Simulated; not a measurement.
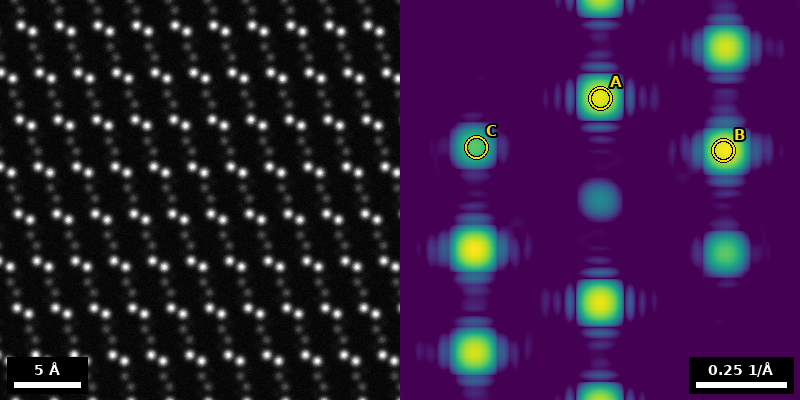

Dark-field STEM-like image of a crystal. The image is simulated as a sum over atoms of Z^1.6, blurred by a 0.50 Å probe (no channelling). The display is stretched by a gamma of 0.8; percentages refer to the linear signal. Shot noise was added.

The right panel is the modulus of the image's Fourier transform on a logarithmic scale.

Which lattice spacings do the marked spots stand for, and what angle do A and B enclose?

Answer. A: 3.5 Å, B: 2.7 Å, C: 2.7 Å; A and B enclose about 68°.

The crystal is ThSeO (P4/nmm, No. 129) along [211]; the spots are (0 1 -1), (1 0 -2) and (-1 1 1). Model: the geometry relaxed at fixed volume with the program, DFT PBE, spin-orbit coupling, plane waves, PAW.

Cost: the PBE fixed-volume relaxation with spin-orbit coupling behind this (6 atoms in its input) took 2.6 min (wall time) on 8 threads (processor not recorded). The program was a development build.
